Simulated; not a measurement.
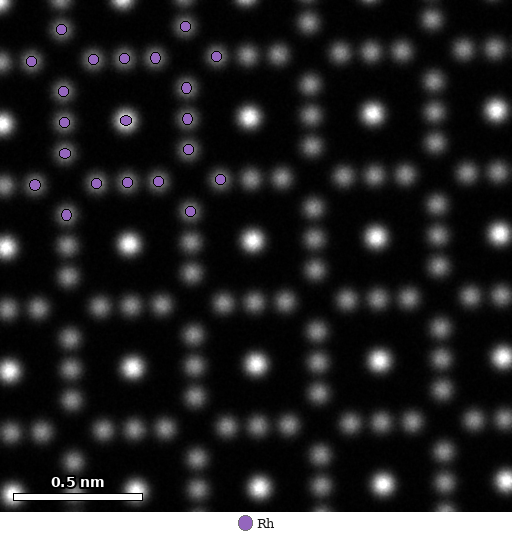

HAADF-like image of Rh (Pm-3n, No. 223) along [001]. Simulated incoherent Z contrast: every atom adds Z^1.6 spread by a probe of 0.66 Å full width; channelling and multiple scattering are left out. Shot noise was added. Model: the end point of a relaxation with the program, DFT, r2SCAN, plane waves (500 eV) with PAW, scalar-relativistic; the starting structure was generated, so it need not be a known form of this composition.

Coloured dots in one corner mark the columns of the model.

What can be read from this image?

The columns repeat on a square net with a repeat of 4.84 Å (plane group p4mm). The brightest columns hold 2 Rh per repeat; in falling brightness follow 1 Rh (about 50 %). Brightness is counted from the darkest point of the image. The shortest distance between visible columns is 1.21 Å in projection (between Rh columns). Along the beam the structure repeats every 4.84 Å (by the cell; the image doesn't show it).

Cost: the r2SCAN relaxation behind this (8 atoms in its input) took 2.2 min of wall time on 2 threads (processor not recorded). The program was a development build.
